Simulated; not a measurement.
## Run report: C, band-structure calculation

System: C (I4₁/amd, 2 atoms in the cell).
Method: DFT, r2SCAN, plane waves, PAW, no spin polarisation.

The structure was built on a prototype by a generator. The geometry comes from this level: r2SCAN (a point of a series of strains). It belongs to a series of runs on one base structure; here: uniaxial_z strain -2.0%. Figures and captions count atoms from 1; the log counts them from 0 in places.

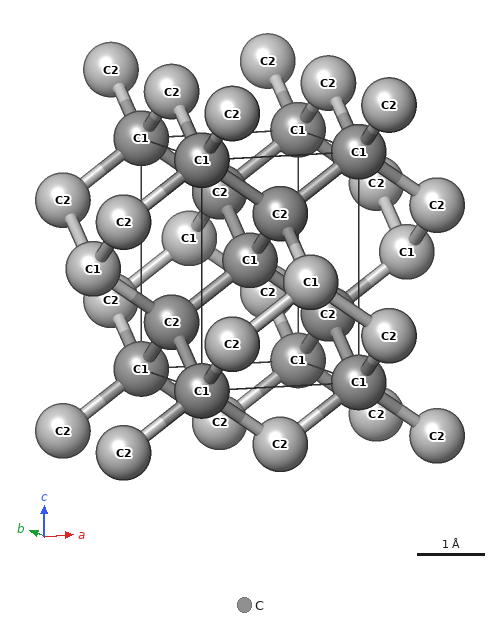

**Figure 1.** The structure (ball-and-stick view of the cell 2 times as large as that of the calculation, set on its symmetry axes, seen slightly off an axis; neighbours outside the cell are drawn fainter; atoms are numbered from 1 in the order of the input). Near neighbours in the crystal (not all of them lie inside the picture): C has 4 C at 1.53 Å.

### Results in brief

```tsv
quantity	value
outcome	converged
space group (tolerance 0.01 Å)	I4₁/amd (141)
electrons treated	8
free energy	−503.0956 eV
Fermi energy	13.970 eV
gap on the k-point mesh	3.89 eV
pressure	9.48 GPa
largest force (length of the vector)	under 0.001 eV/Å
hardware	2 threads of AMD EPYC (Zen 3), 1656 GiB of memory available, shared host
wall time	1.6 s (CPU time 2.6 s)
peak memory	0.43 GiB
```

### Input file
```yaml
crystal:
  lattice:
    - [0.0, 1.7801241425, 1.7445216597]
    - [1.7801241425, 0.0, 1.7445216597]
    - [1.7801241425, 1.7801241425, 0.0]
  atoms:
    - { symbol: C, position: [0.0, 0.0, 0.0] }
    - { symbol: C, position: [0.25, 0.25, 0.25] }
kpoints:
  mp_grid: { grid: [12, 12, 12] }
  band_path:
    path:
      - [0.0, 0.0, 0.0]
      - [0.5, 0.0, 0.5]
      - [0.625, 0.25, 0.625]
      - [0.375, 0.375, 0.75]
      - [0.5, 0.5, 0.5]
      - [0.5, 0.25, 0.75]
      - [0.367188, 0.367188, 0.0]
    npoints: 1
hamiltonian:
  xc: r2scan
scf:
  occupations: { method: fixed }
  n_extra_bands: 4
output:
  forces: true
  stress: true
  eigenvalues: true
  write_density: true
  write_potential: true
  elf: true
  volumetric_format: npy
```

Launch command:
```bash
dft run input.yaml --threads 2 --pin off --max-ram 29491MiB --backend cpu --events-out ev --progress --plain --runs-dir out
```

### Output
```
scf.n_extra_bands = 4 over 4 filled bands (N_el = 8.0): the run solves 8 bands
Engine: dft, x86_64-unknown-linux-gnu
Pseudopotentials: kind: paw
Pseudopotential: C, paw, valence charge 4, recommended cutoff 500 eV (meta_gga), C.paw
Functional definition: r2SCAN
  parameter k0 = 0.174
  parameter k1 = 0.065
  parameter a1 = 4.9479
  exchange = r2scan_x(k0 = k0, k1 = k1, a1 = a1)
  correlation = r2scan_c
Crystal: 2 atoms, lattice volume = 11.056 Å³
Basis set: ecut = 500 eV, 283 PW (Γ), exchange–correlation on 80×80×80 points (64 copies of the dense FFT grid, shifted against one another)
Bands: 8, of which v1, the nominal top of the filled ones, is band 4 counted from 1 (3 counted from 0)
Symmetry: 16 space group operations
Space group: I41/amd (ITA 141), of the structure as read, at distance tolerance 2.2e-5 Å
k-points: 163 of 1728
Non-local potential: C, projectors of the file, l = 0: 2, l = 1: 2, l = 2: 1
PAW form: soft (Blöchl's): semilocal exchange-correlation on the pseudo side does not see the compensation charge
PAW frozen core: C, regenerated for the run's functional (the file was generated under x = pbe(κ = 0.804, μ = 0.2195149727645171), c = pbe(β = 0.06672455060314922))
PAW one-centre angular grid: C, 302 points (default); XC on 239 of its mesh's 2573 points in the sphere
Initial density: superposition of atomic densities (neutral atoms: chi_scale 0, normalization atom), corrected by the library's trained network
Initial wavefunctions: pseudopotential atomic-orbital guess
Functional: x = r2scan, c = r2scan; τ floored in thin density (d = 2e-4 eV/Å³)
SCF iter   1: F=—  HF=-503.037351 eV  |F-HF|=—  |Δ(HF+E_count)|=         —  Δρ=8.92e-3  dr2=2.43e-3  dr2_τ=4.10e-1  ethr=1.77e-3  ⟨swp⟩=4.0  Hψ=7857  notcnv=0  defer=246
preconditioner: auto → none  [insulator: Δε(μ)=3.829 eV  Ē_g=21.171 eV  n_scr=0 (ndim 8)  ℏωp=31.6 eV  f_vac=0.000  ε∞_Penn≈3.2]
SCF iter   2: F=—  HF=-503.095501 eV  |F-HF|=—  |Δ(HF+E_count)|=   5.81e-2  Δρ=5.63e-3  dr2=9.68e-4  dr2_τ=6.10e-5  ethr=3.04e-5  ⟨swp⟩=2.7  Hψ=3743  notcnv=0  defer=320
SCF iter   3: F=—  HF=-503.095534 eV  |F-HF|=—  |Δ(HF+E_count)|=   3.33e-5  Δρ=1.75e-3  dr2=1.01e-4  dr2_τ=1.58e-5  ethr=1.21e-5  ⟨swp⟩=3.0  Hψ=2226  notcnv=0  defer=323
SCF iter   4: F=—  HF=-503.095563 eV  |F-HF|=—  |Δ(HF+E_count)|=   2.89e-5  Δρ=3.13e-4  dr2=3.20e-6  dr2_τ=2.24e-7  ethr=1.27e-6  ⟨swp⟩=1.9  Hψ=1735  notcnv=0  defer=23
SCF iter   5: F=—  HF=-503.095566 eV  |F-HF|=—  |Δ(HF+E_count)|=   2.80e-6  Δρ=7.20e-5  dr2=1.72e-7  dr2_τ=1.93e-8  ethr=3.99e-8  ⟨swp⟩=1.6  Hψ=1597  notcnv=0
SCF iter   6: F=-503.095566 eV  HF=-503.095566 eV  |F-HF|=2.69e-10  |Δ(HF+E_count)|=   1.00e-7  Δρ=3.41e-6  dr2=3.74e-10  dr2_τ=5.56e-11  ethr=1.25e-9  ⟨swp⟩=8.3  Hψ=8462  notcnv=0
SCF 1 converged in 6 iterations: F = -503.095566 eV  dr2 = 3.74e-10
  greatest PAW one-centre occupation: 0.662 electrons in one spin orbital (limit 2), on the C atom at site 1 (counted from 0), in its partial waves of l = 0
NSCF: frozen V_eff on 7 k-points
SCF converged after 6 iterations
Free energy (F): -503.095566 eV
Harris-Foulkes:  -503.095566 eV  (|F-HF|=2.69e-10)
Internal energy: -503.095566 eV  (E = F + TS)
E sigma→0 (E₀):  -503.095566 eV
Fermi energy:    13.969857 eV
--- Per-component energies (eV) ---
  E_band       = 32.720453
  E_kinetic    = 185.959475
  E_local      = -119.273028  (includes V_loc(G=0)·N_el)
  E_nonlocal   = 52.845964
  E_hartree    = 26.322375
  E_xc         = -96.335730
  E_vxc        = -133.147707  (∫ρ·V_xc dr)
  E_paw        = -201.591906  (= ΣΔE_a)
  E_vpaw       = -13.331689  (= ΣTr[D̂ρ^β])
  E_aug_tail   = 0.000008  (compensation charges beyond the density's cutoff)
  E_vtau       = 7.022743  (kinetic-family band-sum trace: ∫τ·v_τ [+ j·A + Jᵃ·Aᵃ] dr)
  E_ewald      = -350.973175
  E_core_change = -0.049547  (= ΣΔE_core)
  E_smearing   = -0.000000  (= −TS)
  E_closure    = 0.000000  (closes the sum)
  Σ components = -503.095566   (vs F -503.095566, Δ=0.00e0)
--- Forces (eV/Å), atoms counted from 1 ---
  atom   1  C      0.00000000    -0.00000000     0.00000000
  atom   2  C     -0.00000000     0.00000000     0.00000000
  max |Σ_I F_I| component: 2.78e-17 eV/Å
--- Stress (GPa, compression-positive) ---
        2.795788       0.000000       0.000000
        0.000000       2.795788       0.000000
        0.000000       0.000000      22.847912
  P = ⅓ Tr σ = 9.4798 GPa (94.798 kbar)
--- Band table (eV; the first three rows and the last of 163) ---
  k-point 0: bands = ["-9.2723", "13.6517", "13.6517", "13.9699", "19.5329", "19.8059", "19.8059", "28.1415"]
  k-point 1: bands = ["-9.0680", "12.4074", "13.2941", "13.5315", "20.0378", "20.2616", "20.5587", "28.3293"]
  k-point 2: bands = ["-8.4576", "9.6858", "12.5154", "12.7739", "21.0400", "21.2385", "21.7664", "28.8670"]
  k-point 162: bands = ["0.2223", "0.2223", "6.7398", "6.7398", "18.5038", "18.5038", "32.1464", "32.1464"]
```

### File rho_z.tsv
```
# z_ang	rho[e/angstrom^3]
# format = dft-planar-average/11
# lattice	0.000000000	1.780124143	1.744521660
# lattice	1.780124143	0.000000000	1.744521660
# lattice	1.780124143	1.780124143	0.000000000
# sites	2
# site	6	0.000000000	0.000000000	0.000000000
# site	6	0.890062071	0.890062071	0.872260830
0.000000	9.623772e-1
0.125874	1.061159e0
0.251748	1.118571e0
0.377621	1.118571e0
0.503495	1.061159e0
0.629369	9.623772e-1
0.755243	8.462640e-1
0.881116	7.333253e-1
1.006990	6.337375e-1
1.132864	5.499221e-1
1.258738	4.830841e-1
1.384612	4.359086e-1
1.510485	4.113922e-1
1.636359	4.113922e-1
1.762233	4.359086e-1
1.888107	4.830841e-1
2.013981	5.499221e-1
2.139854	6.337375e-1
2.265728	7.333253e-1
2.391602	8.462640e-1
```

### File v_z.tsv
```
# z_ang	v_es[eV]	v_tot[eV]
# format = dft-planar-average/11
# xc	r2scan
# density_cutoff_ev	2000
# datasets	C=:simpson_from_first_knot:soft:shift=0
# lattice	0.000000000	1.780124143	1.744521660
# lattice	1.780124143	0.000000000	1.744521660
# lattice	1.780124143	1.780124143	0.000000000
# sites	2
# site	6	0.000000000	0.000000000	0.000000000
# site	6	0.890062071	0.890062071	0.872260830
0.000000	-4.580971e0	-2.103779e1
0.125874	-6.305950e0	-2.339556e1
0.251748	-7.178435e0	-2.454771e1
0.377621	-7.178435e0	-2.454771e1
0.503495	-6.305950e0	-2.339556e1
0.629369	-4.580971e0	-2.103779e1
0.755243	-2.206770e0	-1.780456e1
0.881116	5.090009e-1	-1.421360e1
1.006990	3.416117e0	-1.042317e1
1.132864	6.365717e0	-6.527939e0
1.258738	9.014225e0	-3.020588e0
1.384612	1.094607e1	-5.442996e-1
1.510485	1.188193e1	5.990489e-1
1.636359	1.188193e1	5.990489e-1
1.762233	1.094607e1	-5.442996e-1
1.888107	9.014225e0	-3.020588e0
2.013981	6.365717e0	-6.527939e0
2.139854	3.416117e0	-1.042317e1
2.265728	5.090009e-1	-1.421360e1
2.391602	-2.206770e0	-1.780456e1
```

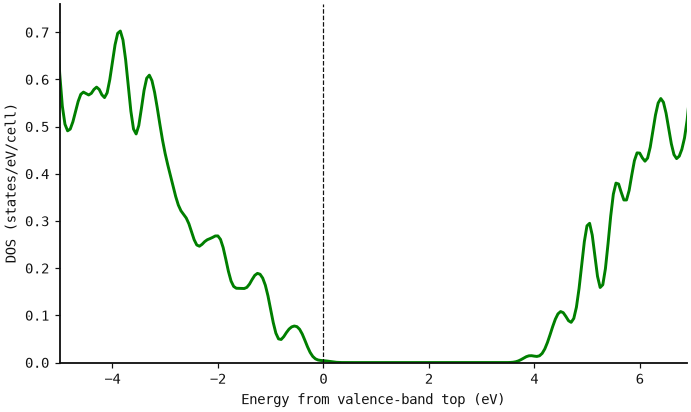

**Figure 2.** Density of states (the curve is built from the levels of the k mesh with Gaussians 0.3 eV wide, which also blur the band edges), with energies from the valence-band top. There is a gap of 3.89 eV on the k-point mesh. Small ripples come from the finite k-point mesh.

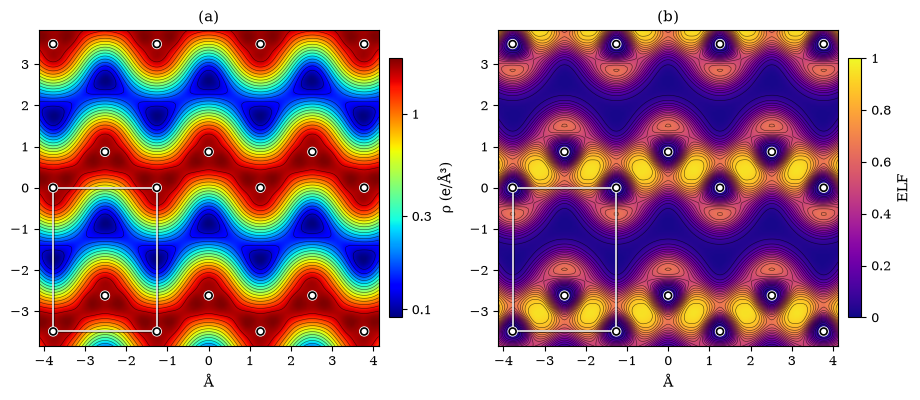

**Figure 3.** (a) valence charge density (pseudo); (b) electron localisation function on the (100) plane of the conventional cell. Circles mark the nuclei in the plane (C). C–C (1.53 Å): ρ at the midpoint is about 1.7 e/Å³; the ELF peaks at about 0.95 between the atoms, which marks localised, shared-pair bonding. Away from the nuclei the density in this plane falls to 0.09 e/Å³ at its lowest. The plotted fields are those of the smooth pseudo-waves, so they aren't physical inside the PAW spheres.

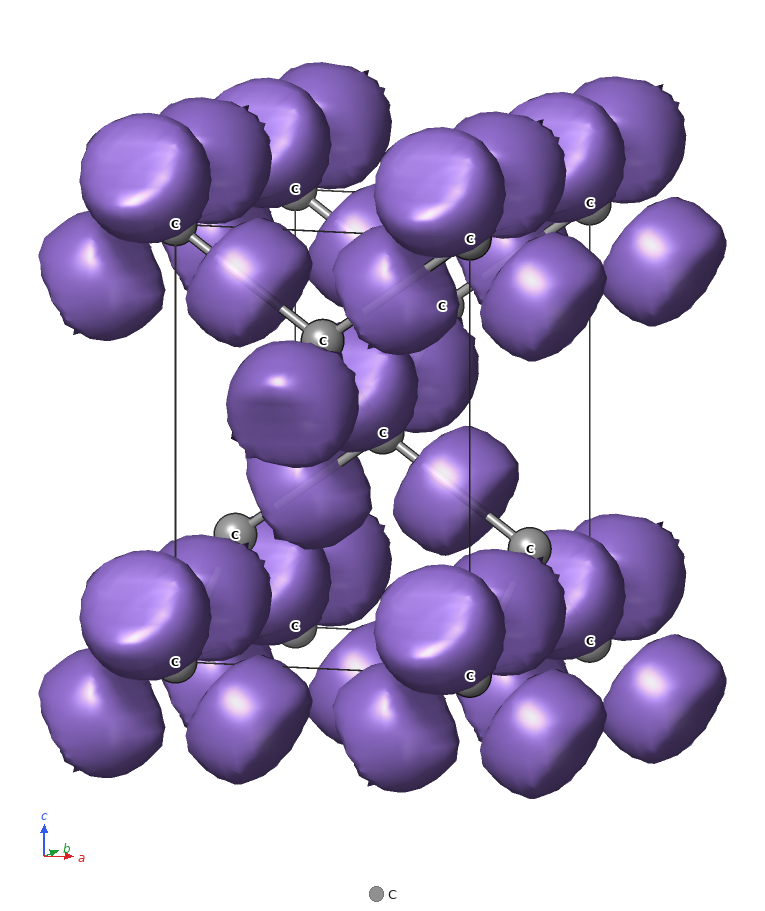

**Figure 4.** Isosurface of the ELF at 0.7 (purple), seen slightly off an axis. Only the valence region is drawn (cores and ρ < 0.01 e/Å³ removed). Sticks mark near contacts. The outline is the cell set on symmetry axes. Profiles from the grid: C–C (1.53 Å): the ELF peaks at about 0.95 between the atoms, which marks a shared electron pair.
